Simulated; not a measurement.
## Two runs on InGa₅P₆

System: InGa₅P₆ (P-4m2, 12 atoms in the cell).
Method of the first run: DFT r2SCAN, scalar-relativistic, plane waves, PAW, no spin polarisation.

The structure was made by a generator, so it may or may not be a known phase. Text and figures count atoms from 1; the logs count them from 0 in places.

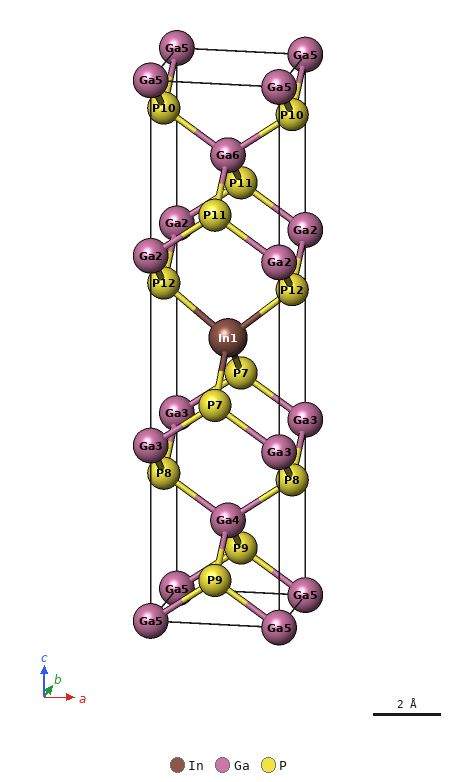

**Figure 1.** The structure as given in the input (ball-and-stick view of the cell of the calculation, seen slightly off an axis; atoms are numbered from 1 in the order of the input). An atom can appear more than once, as a periodic image.

**The input, the first run**
```yaml
crystal:
  lattice:
    - [3.9406927, 0.0, 0.0]
    - [0.0, 3.9406927, 0.0]
    - [0.0, 0.0, 16.7971366]
  atoms:
    - { symbol: In, position: [0.5, 0.5, 0.5] }
    - { symbol: Ga, position: [0.0, 0.0, 0.675485] }
    - { symbol: Ga, position: [0.0, 0.0, 0.324515] }
    - { symbol: Ga, position: [0.5, 0.5, 0.162191] }
    - { symbol: Ga, position: [0.0, 0.0, 0.0] }
    - { symbol: Ga, position: [0.5, 0.5, 0.837809] }
    - { symbol: P, position: [0.5, 0.0, 0.404824] }
    - { symbol: P, position: [0.0, 0.5, 0.243294] }
    - { symbol: P, position: [0.5, 0.0, 0.081086] }
    - { symbol: P, position: [0.0, 0.5, 0.918914] }
    - { symbol: P, position: [0.5, 0.0, 0.756706] }
    - { symbol: P, position: [0.0, 0.5, 0.595176] }
basis:
  ecutwfc: 500
kpoints:
  mp_grid: { grid: [8, 8, 2] }
  band_path:
    path:
      - [[0.0, 0.0, 0.0], [0.0, 0.5, 0.0], [0.5, 0.5, 0.0], [0.0, 0.0, 0.0], [0.0, 0.0, 0.5], [0.0, 0.5, 0.5], [0.5, 0.5, 0.5], [0.0, 0.0, 0.5]]
      - [[0.0, 0.5, 0.0], [0.0, 0.5, 0.5]]
      - [[0.5, 0.5, 0.0], [0.5, 0.5, 0.5]]
    npoints: 10
hamiltonian:
  xc: r2scan
scf:
  occupations: { method: gaussian, width: 0.02 }
  n_extra_bands: 30
output:
  forces: true
  stress: true
  eigenvalues: true
  populations: true
  dos: { projected: true, de: 0.02, nscf_kmesh: { grid: [12, 12, 3] } }
  bader: false
```

Launched with:
```bash
dft run input.yaml --threads 4 --pin off --max-ram 8192MiB --backend cpu --events-out ev --progress --plain --runs-dir out
```

Hardware: 4 threads of AMD EPYC (Zen 3), 192 GiB of memory available, shared host.

**Output, shortened to warnings, some set-up lines, iterations and results (the first run)**
```
Basis set: ecut = 500 eV, 6565 PW (Γ), exchange–correlation on 120×120×500 points (64 copies of the dense FFT grid, shifted against one another)
Symmetry: 8 space group operations
k-points: 30 of 128
Initial density: superposition of atomic densities (neutral atoms: chi_scale 0, normalization atom), corrected by the library's trained network
[...]
SCF iter   1: F=—  HF=-29123.883861 eV  |F-HF|=—  |Δ(HF+E_count)|=         —  Δρ=8.31e-3  dr2=1.13e-1  dr2_τ=4.22e-2  ethr=1.77e-3  ⟨swp⟩=7.0  Hψ=12182  notcnv=0  defer=126
SCF iter   2: F=—  HF=-29123.924449 eV  |F-HF|=—  |Δ(HF+E_count)|=   4.06e-2  Δρ=2.11e-3  dr2=8.49e-3  dr2_τ=5.53e-4  ethr=1.05e-4  ⟨swp⟩=3.0  Hψ=4900  notcnv=0  defer=709
SCF iter   3: F=—  HF=-29123.921810 eV  |F-HF|=—  |Δ(HF+E_count)|=   2.64e-3  Δρ=1.82e-3  dr2=4.08e-3  dr2_τ=6.16e-5  ethr=7.86e-6  ⟨swp⟩=2.0  Hψ=3622  notcnv=0  defer=709
SCF iter   4: F=—  HF=-29123.922376 eV  |F-HF|=—  |Δ(HF+E_count)|=   5.66e-4  Δρ=3.63e-4  dr2=2.54e-4  dr2_τ=4.80e-6  ethr=3.78e-6  ⟨swp⟩=1.7  Hψ=1915  notcnv=0  defer=709
SCF iter   5: F=—  HF=-29123.922407 eV  |F-HF|=—  |Δ(HF+E_count)|=   3.09e-5  Δρ=6.26e-5  dr2=1.19e-5  dr2_τ=6.49e-7  ethr=2.36e-7  ⟨swp⟩=2.0  Hψ=2681  notcnv=0  defer=709
SCF iter   6: F=—  HF=-29123.922330 eV  |F-HF|=—  |Δ(HF+E_count)|=   7.72e-5  Δρ=2.39e-5  dr2=2.98e-6  dr2_τ=5.06e-8  ethr=1.10e-8  ⟨swp⟩=2.1  Hψ=3433  notcnv=0  defer=709
SCF iter   7: F=—  HF=-29123.922331 eV  |F-HF|=—  |Δ(HF+E_count)|=   5.31e-7  Δρ=8.66e-6  dr2=4.64e-7  dr2_τ=3.92e-9  ethr=2.76e-9  ⟨swp⟩=2.1  Hψ=3436  notcnv=0  defer=709
SCF iter   8: F=-29123.922330 eV  HF=-29123.922330 eV  |F-HF|=1.47e-8  |Δ(HF+E_count)|=   8.63e-8  Δρ=2.75e-6  dr2=4.86e-8  dr2_τ=1.61e-9  ethr=9.26e-11  ⟨swp⟩=13.3  Hψ=15447 …
SCF 1 converged in 8 iterations: F = -29123.922330 eV  dr2 = 4.86e-8
NSCF: frozen V_eff on 93 k-points
NSCF: frozen V_eff on 56 k-points
SCF converged after 8 iterations
Free energy (F): -29123.922330 eV
Harris-Foulkes:  -29123.922330 eV  (|F-HF|=1.47e-8)
Internal energy: -29123.922330 eV  (E = F + TS)
E sigma→0 (E₀):  -29123.922330 eV
Fermi energy:    7.400034 eV
--- Per-component energies (eV) ---
  E_band       = -434.532287
  E_kinetic    = 1234.231437
  E_local      = -12641.552438  (includes V_loc(G=0)·N_el)
  E_nonlocal   = 2704.087305
  E_hartree    = 5755.010042
  E_xc         = -860.519440
  E_vxc        = -790.625760  (∫ρ·V_xc dr)
  E_paw        = -17662.179415  (= ΣΔE_a)
  E_vpaw       = -2490.823280  (= ΣTr[D̂ρ^β])
  E_aug_tail   = -0.000193  (compensation charges beyond the density's cutoff)
  E_vtau       = 40.131045  (kinetic-family band-sum trace: ∫τ·v_τ [+ j·A + Jᵃ·Aᵃ] dr)
  E_ewald      = -7650.154772
  E_core_change = -2.844856  (= ΣΔE_core)
  E_smearing   = -0.000000  (= −TS)
  E_closure    = -0.000000  (closes the sum)
  Σ components = -29123.922330   (vs F -29123.922330, Δ=0.00e0)
--- Forces (eV/Å), atoms counted from 1 ---
  atom   1  In    -0.00000000     0.00000000     0.00000000
  atom   2  Ga     0.00000000     0.00000000     0.00221065
  atom   3  Ga    -0.00000000     0.00000000    -0.00221065
  atom   4  Ga     0.00000000     0.00000000     0.00066679
  atom   5  Ga    -0.00000000     0.00000000     0.00000000
  atom   6  Ga    -0.00000000     0.00000000    -0.00066679
  atom   7  P     -0.00000000     0.00000000    -0.01682938
  atom   8  P     -0.00000000     0.00000000    -0.00257672
  atom   9  P     -0.00000000     0.00000000     0.00035440
  atom  10  P      0.00000000     0.00000000    -0.00035440
  atom  11  P      0.00000000     0.00000000     0.00257672
  atom  12  P     -0.00000000     0.00000000     0.01682938
  max |Σ_I F_I| component: 2.00e-24 eV/Å
--- Stress (GPa, compression-positive) ---
       -2.309779       0.000000       0.000000
        0.000000      -2.309779       0.000000
        0.000000       0.000000      -2.278824
  P = ⅓ Tr σ = -2.2995 GPa (-22.995 kbar)
--- Löwdin populations: 12 sites ---
  site symbol       q [e]
     0     In     12.6668
     1     Ga     12.9135
     2     Ga     12.9135
     3     Ga     12.9195
     4     Ga     12.9190
     5     Ga     12.9195
     6      P      5.1625
     7      P      5.0284
     8      P      5.0284
     9      P      5.0284
    10      P      5.0284
    11      P      5.1625
  spilling = 0.002865 (of n_electrons = 108.000000)
```

For the second run the input was changed thus:
```diff
-  ecutwfc: 500
+  ecutwfc: 420
-  xc: r2scan
+  xc: pbe
+  write_density: true
+  write_potential: true
+  elf: true
+  volumetric_format: npy
```

Predict how the results change.

The total energies belong to different methods, so their difference says nothing on which is more stable or more accurate. The gap on the mesh goes from 1.72 to 1.24 eV. The pressure goes from −2.30 to 0.01 GPa. The functional changes from r2SCAN to PBE. The number of SCF iterations is the same. The plane waves at Γ go from 6565 to 5129.

**Output, shortened to warnings, some set-up lines, iterations and results (the second run)**
```
Basis set: ecut = 420 eV, 5129 PW (Γ), exchange–correlation on 54×54×240 points (8 copies of the dense FFT grid, shifted against one another)
Symmetry: 8 space group operations
k-points: 30 of 128
Initial density: superposition of atomic densities (neutral atoms: chi_scale 0, normalization atom), corrected by the library's trained network
[...]
SCF iter   1: F=—  HF=-29051.653985 eV  |F-HF|=—  |Δ(HF+E_count)|=         —  Δρ=1.51e-3  dr2=1.56e-2  ethr=1.77e-3  ⟨swp⟩=7.2  Hψ=12207  notcnv=0  defer=196
SCF iter   2: F=—  HF=-29051.641814 eV  |F-HF|=—  |Δ(HF+E_count)|=   1.22e-2  Δρ=1.01e-3  dr2=3.53e-3  ethr=1.44e-5  ⟨swp⟩=2.8  Hψ=4849  notcnv=0  defer=712
SCF iter   3: F=—  HF=-29051.641344 eV  |F-HF|=—  |Δ(HF+E_count)|=   4.69e-4  Δρ=4.39e-4  dr2=8.37e-4  ethr=3.27e-6  ⟨swp⟩=2.0  Hψ=3482  notcnv=0  defer=712
SCF iter   4: F=—  HF=-29051.641595 eV  |F-HF|=—  |Δ(HF+E_count)|=   2.51e-4  Δρ=2.08e-4  dr2=2.23e-4  ethr=7.75e-7  ⟨swp⟩=2.0  Hψ=2547  notcnv=0  defer=712
SCF iter   5: F=—  HF=-29051.641684 eV  |F-HF|=—  |Δ(HF+E_count)|=   8.94e-5  Δρ=9.47e-5  dr2=2.68e-5  ethr=2.07e-7  ⟨swp⟩=2.0  Hψ=2511  notcnv=0  defer=712
SCF iter   6: F=—  HF=-29051.641790 eV  |F-HF|=—  |Δ(HF+E_count)|=   1.06e-4  Δρ=2.50e-5  dr2=5.25e-6  ethr=2.48e-8  ⟨swp⟩=2.0  Hψ=3427  notcnv=0  defer=712
SCF iter   7: F=—  HF=-29051.641792 eV  |F-HF|=—  |Δ(HF+E_count)|=   1.69e-6  Δρ=1.43e-5  dr2=1.07e-6  ethr=4.86e-9  ⟨swp⟩=2.0  Hψ=3427  notcnv=0  defer=712
SCF iter   8: F=-29051.641792 eV  HF=-29051.641792 eV  |F-HF|=1.43e-8  |Δ(HF+E_count)|=   1.42e-7  Δρ=2.89e-6  dr2=2.57e-8  ethr=9.26e-11  ⟨swp⟩=18.1  Hψ=23230  notcnv=0
SCF 1 converged in 8 iterations: F = -29051.641792 eV  dr2 = 2.57e-8
NSCF: frozen V_eff on 93 k-points
NSCF: frozen V_eff on 56 k-points
SCF converged after 8 iterations
Free energy (F): -29051.641792 eV
Harris-Foulkes:  -29051.641792 eV  (|F-HF|=1.43e-8)
Internal energy: -29051.641792 eV  (E = F + TS)
E sigma→0 (E₀):  -29051.641792 eV
Fermi energy:    7.344407 eV
--- Per-component energies (eV) ---
  E_band       = -377.774845
  E_kinetic    = 1238.949461
  E_local      = -12629.213171  (includes V_loc(G=0)·N_el)
  E_nonlocal   = 2695.719991
  E_hartree    = 5738.803663
  E_xc         = -927.316839
  E_vxc        = -750.812155  (∫ρ·V_xc dr)
  E_paw        = -17518.429613  (= ΣΔE_a)
  E_vpaw       = -2410.033472  (= ΣTr[D̂ρ^β])
  E_aug_tail   = -0.000513  (compensation charges beyond the density's cutoff)
  E_ewald      = -7650.154772
  E_smearing   = -0.000000  (= −TS)
  E_closure    = -0.000000  (closes the sum)
  Σ components = -29051.641792   (vs F -29051.641792, Δ=0.00e0)
--- Forces (eV/Å), atoms counted from 1 ---
  atom   1  In     0.00000000     0.00000000     0.00000000
  atom   2  Ga    -0.00000000     0.00000000     0.00012258
  atom   3  Ga    -0.00000000     0.00000000    -0.00012258
  atom   4  Ga     0.00000000     0.00000000     0.00062034
  atom   5  Ga    -0.00000000     0.00000000     0.00000000
  atom   6  Ga    -0.00000000     0.00000000    -0.00062034
  atom   7  P      0.00000000     0.00000000     0.00130317
  atom   8  P      0.00000000     0.00000000    -0.00089911
  atom   9  P     -0.00000000     0.00000000     0.00010925
  atom  10  P      0.00000000     0.00000000    -0.00010925
  atom  11  P     -0.00000000     0.00000000     0.00089911
  atom  12  P     -0.00000000     0.00000000    -0.00130317
  max |Σ_I F_I| component: 1.51e-26 eV/Å
--- Stress (GPa, compression-positive) ---
        0.004192       0.000000      -0.000000
        0.000000       0.004192       0.000000
       -0.000000       0.000000       0.009108
  P = ⅓ Tr σ = 0.0058 GPa (0.058 kbar)
--- Löwdin populations: 12 sites ---
  site symbol       q [e]
     0     In     12.7039
     1     Ga     12.9374
     2     Ga     12.9374
     3     Ga     12.9421
     4     Ga     12.9416
     5     Ga     12.9421
     6      P      5.1344
     7      P      5.0089
     8      P      5.0089
     9      P      5.0089
    10      P      5.0089
    11      P      5.1344
  spilling = 0.002696 (of n_electrons = 108.000000)
```

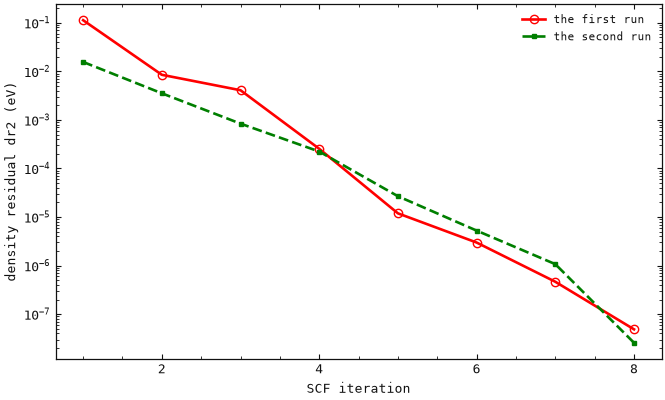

**Figure 2.** Convergence of the two runs: density residual dr2 against the SCF iteration. The first run takes 8 iterations in all, and the second run takes 8.

**The two runs side by side**

| quantity | the first run | the second run |
| --- | --- | --- |
| outcome | converged | converged |
| free energy per atom (eV) | −2426.9935 | −2420.9701 |
| gap on the mesh (eV) | 1.72 | 1.24 |
| pressure (GPa) | −2.30 | 0.01 |
| largest force (eV/Å) | 0.017 | 0.001 |
| SCF iterations | 8 | 8 |
| irreducible k-points | 30 | 30 |
| plane waves at Γ | 6565 | 5129 |
| wall time (shared host) | 1.8 min | 89 s |
